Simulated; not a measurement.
# Run report: Al, single-point calculation

System: Al (slab, 5 atoms in the cell).
Method: DFT, LDA, all-electron LAPW, scalar-relativistic, no spin polarisation.

It belongs to a series of runs on one base structure; here: vacuum of 22 Å, LAPW.

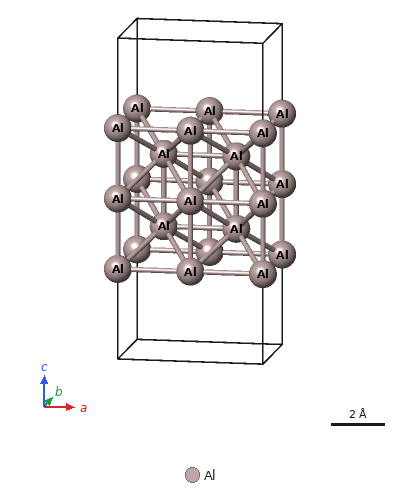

*The structure (ball-and-stick view of the 2 × 1 repeat of the cell, with the vacuum cut short, seen slightly off an axis).*

### The input
```yaml
crystal:
  lattice:
    - [2.8165331402, 0.0, 0.0]
    - [0.0, 3.9831793658, 0.0]
    - [0.0, 0.0, 27.4775]
  atoms:
    - { symbol: Al, position: [0.0, 0.0, 0.4003275139] }
    - { symbol: Al, position: [0.5, 0.5, 0.4487485105] }
    - { symbol: Al, position: [0.0, 0.0, 0.5] }
    - { symbol: Al, position: [0.5, 0.5, 0.5512514894] }
    - { symbol: Al, position: [0.0, 0.0, 0.5996724861] }
kpoints:
  mp_grid: { grid: [14, 10, 1] }
scf:
  occupations: { method: fermi_dirac, width: 0.08 }
hamiltonian:
  xc: lda
  pseudopotentials: { kind: all_electron, lapw: { basis_error: 0.001 } }
output:
  forces: true
  stress: true
  eigenvalues: true
efield:
  axis: 3
  amplitude: 0
  dipole_correction: true
```

Launched with:
```bash
dft run input.yaml --threads 2 --pin off --max-ram 4096MiB --backend cpu --events-out ev --progress --plain --runs-dir out
```

### The program's output
```
LAPW: plane waves up to 6.295 Å⁻¹, error target 1.0e-3 eV per atom; small_component_spin mean_spin; Al in spheres of 1.369 Å, 11 of its electrons in bands, Dirac shells [] (how accurate: hamiltonian.pseudopotentials.lapw.basis_error, Limitations)
Engine: dft, x86_64-unknown-linux-gnu
Pseudopotentials: kind: all_electron
Pseudopotential: Al, LAPW, valence charge 11, lapw/all_electron/scalar/gaussian/Al, Koelling and Harmon's equation, gaussian nucleus
Functional definition: SPW92
  exchange = slater_x
  correlation = pw_c
Crystal: 5 atoms, lattice volume = 308.263 Å³
Basis set: ecut = 150.96079675048625 eV, 1257 PW (Γ), exchange–correlation at level 2
Bands: 33, of which v1, the nominal top of the filled ones, is band 28 counted from 1 (27 counted from 0)
Symmetry: 4 space group operations
k-points: 48 of 140
Non-local potential: Al, projectors of the file, none
Initial density: superposition of atomic densities (neutral atoms: chi_scale 0, normalization atom)
Initial wavefunctions: plane waves of lowest kinetic energy (no species holds an atomic orbital)
Functional: x = slater, c = lda
iter 1 solved again at ethr=1.47e-2 eV; its pass at ethr=1.00e-1 eV (dr2=8.07e0 eV) is discarded
SCF iter   1: F=—  HF=-32914.493954 eV  |F-HF|=—  |Δ(HF+E_count)|=         —  Δρ=1.47e-2  dr2=8.13e0  ethr=1.47e-2  p=-0.000 e·Å  D=-2.76e-15 V/Å  ΔV_dip=0.00 eV  dr2_dipole=4.53e-18  V_vac-E_F(+/−)=6.76/6.76 eV  ⟨swp⟩=2.1  Hψ=11719  notcnv=0
efield: sawtooth ramp at fractional position 0.9500 (placed from the atoms, in the widest stretch of the axis that holds none; the zero of the levels goes with the place), width 0.1000; the density the first Hamiltonian is built on has a dipole p = 0.000 e·Å; the dipole correction subtracts the counter field D = 1.21e-14 V/Å, which shifts the + side's vacuum level by -0.00 eV against the − side's; the planar-averaged density in the ramp window peaks in size at 3.6e-8 e/Å³
preconditioner: auto → LDOS  [metal: Δε(μ)=0.016 eV  Ē_g=6.810 eV  σ=0.080 eV  W_gap=0.05  n_scr=38 (ndim 8)  ℏωp=8.2 eV  f_vac=0.651  D(μ)=2.29/eV (n_scr^D=10)  β→1.0]
SCF iter   2: F=—  HF=-32913.435545 eV  |F-HF|=—  |Δ(HF+E_count)|=    1.06e0  Δρ=9.51e-3  dr2=9.14e-1  ethr=1.47e-2  p=-0.000 e·Å  D=-1.03e-10 V/Å  ΔV_dip=0.00 eV  dr2_dipole=8.76e-11  V_vac-E_F(+/−)=3.89/3.89 eV  ⟨swp⟩=3.9  Hψ=5350  notcnv=0
iter 3 solved again at ethr=5.64e-5 eV; its pass at ethr=1.66e-3 eV (dr2=3.10e-2 eV) is discarded
SCF iter   3: F=—  HF=-32913.282449 eV  |F-HF|=—  |Δ(HF+E_count)|=   1.53e-1  Δρ=1.41e-3  dr2=3.12e-2  ethr=5.64e-5  p=0.000 e·Å  D=1.64e-6 V/Å  ΔV_dip=-0.00 eV  dr2_dipole=5.76e-11  V_vac-E_F(+/−)=4.40/4.40 eV  ⟨swp⟩=2.1  Hψ=8527  notcnv=0  defer=1
SCF iter   4: F=—  HF=-32913.276000 eV  |F-HF|=—  |Δ(HF+E_count)|=         —  Δρ=3.92e-4  dr2=1.52e-3  ethr=5.64e-5  p=0.000 e·Å  D=4.44e-7 V/Å  ΔV_dip=-0.00 eV  dr2_dipole=1.12e-16  V_vac-E_F(+/−)=4.16/4.16 eV  ⟨swp⟩=3.0  Hψ=5102  notcnv=0
the basis was enlarged: its passes take 90.1 KiB over the memory plan, 2 of 2 planned eigensolver slots
SCF iter   5: F=—  HF=-32913.275821 eV  |F-HF|=—  |Δ(HF+E_count)|=   1.79e-4  Δρ=8.47e-5  dr2=5.80e-5  ethr=2.76e-6  p=0.000 e·Å  D=1.66e-7 V/Å  ΔV_dip=-0.00 eV  dr2_dipole=5.45e-16  V_vac-E_F(+/−)=4.13/4.13 eV  ⟨swp⟩=3.0  Hψ=4812  notcnv=0
SCF iter   6: F=—  HF=-32913.275830 eV  |F-HF|=—  |Δ(HF+E_count)|=   9.57e-6  Δρ=1.69e-5  dr2=1.82e-6  ethr=1.05e-7  p=0.000 e·Å  D=1.76e-8 V/Å  ΔV_dip=-0.00 eV  dr2_dipole=1.37e-15  V_vac-E_F(+/−)=4.13/4.13 eV  ⟨swp⟩=2.6  Hψ=4529  notcnv=0
SCF iter   7: F=-32913.275831 eV  HF=-32913.275831 eV  |F-HF|=2.04e-8  |Δ(HF+E_count)|=   9.35e-7  Δρ=2.63e-6  dr2=8.53e-8  ethr=3.30e-9  p=-0.000 e·Å  D=-7.88e-10 V/Å  ΔV_dip=0.00 eV  dr2_dipole=1.85e-17  V_vac-E_F(+/−)=4.13/4.13 eV  ⟨swp⟩=3.0  Hψ=4787  notcnv=0
SCF 1 converged in 7 iterations: F = -32913.275831 eV  dr2 = 8.53e-8
SCF converged after 7 iterations
Free energy (F): -32913.275831 eV
Harris-Foulkes:  -32913.275831 eV  (|F-HF|=2.04e-8)
Internal energy: -32913.240513 eV  (E = F + TS)
E sigma→0 (E₀):  -32913.258172 eV
Entropy (-TS):   -0.035318 eV (-7.064 meV/atom)
Fermi energy:    -0.396310 eV
Dipole field:    D = -0.000000 V/Å  (p = -0.000000 e·Å, saw-weighted, corrected)
Work function:   Φ+ = 4.1289 eV   Φ− = 4.1289 eV
Levels:          The Fermi level and band energies are counted from a zero that moves with the ramp; work functions are not
--- Per-component energies (eV) ---
  E_band       = -3056.940768
  E_kinetic    = 32944.278051
  E_xc         = -2405.571890
  E_efield     = 0.000000  (sawtooth field / dipole correction)
  E_electrostatic = -63451.946675  (all electrons and nuclei)
  E_smearing   = -0.035318  (= −TS)
  E_closure    = 0.000000  (closes the sum)
  E_atoms      = -32893.926504  (free atoms, spherical and without spin; not in F)
  Σ components = -32913.275831   (vs F -32913.275831, Δ=0.00e0)
  Basis errors (estimates in eV, not in F): energy 3.7e-4 per atom: plane waves 3.5e-4 (2.0e-4 summed), levels above the bands 2.1e-17, relativity 6.7e-10, radial functions 2.0e-5, core shells 3.1e-12; eigenvalues (radial functions only) 7.8e-7; not estimated: angular momenta, meshes, grids; target (lapw.basis_error) 1.0e-3; muffin-tin radii Al 1.369 Å
--- Forces (eV/Å), atoms counted from 1 ---
  atom   1  Al     0.00000000    -0.00000000    -0.00183934
  atom   2  Al     0.00000000    -0.00000000    -0.00101102
  atom   3  Al     0.00000000     0.00000000    -0.00000008
  atom   4  Al     0.00000000     0.00000000     0.00101120
  atom   5  Al     0.00000000     0.00000000     0.00183924
  max |Σ_I F_I| component: 9.02e-9 eV/Å
--- Stress (GPa, compression-positive) ---
       -0.803232       0.000000      -0.000000
        0.000000      -0.491264      -0.000000
       -0.000000      -0.000000       0.008878
  P = ⅓ Tr σ = -0.4285 GPa (-4.285 kbar)
--- Band table (eV; the first three rows and the last of 48) ---
  k-point 0: bands = ["-103.0950", "-103.0950", "-102.9990", "-102.9982", "-102.9708", "-65.3218", "-65.3215", "-65.3010", "-65.3010", "-65.2664", "-65.2664", "-65.2070", "-65.2001", "-65.1985", "-65.1959", "-65.1947", "-65.1944", "-65.1726", "-65.1699", "-65.1610", "-11.3263", "-9.5463", "-6.7917", "-3.8757", "-2.9813", "-1.4978", "-1.3404", "-1.1488", "0.2983", "1.3844", "1.7039", "3.0542", "3.5896"]
  k-point 1: bands = ["-103.0950", "-103.0950", "-102.9989", "-102.9982", "-102.9708", "-65.3219", "-65.3216", "-65.3010", "-65.3010", "-65.2664", "-65.2664", "-65.2072", "-65.2001", "-65.1981", "-65.1959", "-65.1947", "-65.1946", "-65.1727", "-65.1700", "-65.1608", "-11.2338", "-9.4559", "-6.7085", "-4.0636", "-3.8139", "-2.3280", "-1.1449", "-0.2553", "0.5714", "1.3507", "1.8720", "3.3690", "3.4795"]
  k-point 2: bands = ["-103.0950", "-103.0950", "-102.9989", "-102.9982", "-102.9708", "-65.3219", "-65.3216", "-65.3010", "-65.3010", "-65.2664", "-65.2664", "-65.2076", "-65.1999", "-65.1973", "-65.1957", "-65.1951", "-65.1948", "-65.1729", "-65.1705", "-65.1605", "-10.9568", "-9.1859", "-6.4787", "-5.4770", "-3.9526", "-3.3537", "-1.4564", "-0.2170", "1.6697", "1.7028", "2.4479", "3.4023", "3.6789"]
  k-point 47: bands = ["-103.0938", "-103.0938", "-102.9976", "-102.9970", "-102.9696", "-65.3206", "-65.3203", "-65.2998", "-65.2998", "-65.2809", "-65.2809", "-65.2109", "-65.2087", "-65.2058", "-65.1992", "-65.1987", "-65.1934", "-65.1825", "-65.1706", "-65.1602", "-4.7559", "-4.6484", "-4.5870", "-4.1833", "-3.2002", "-3.1689", "-3.0031", "-1.7772", "-1.1418", "0.1211", "0.2871", "0.4605", "1.5901"]
```

### Summary

```tsv
quantity	value
outcome	converged
electrons in bands	55
free energy	−32913.2758 eV
Fermi energy	−0.396 eV
largest force (length of the vector)	0.002 eV/Å
hardware	2 threads of Intel Xeon (Granite Rapids), 32 GiB of memory available, shared host
wall time	19 s (CPU time 37 s)
peak memory	0.55 GiB
```
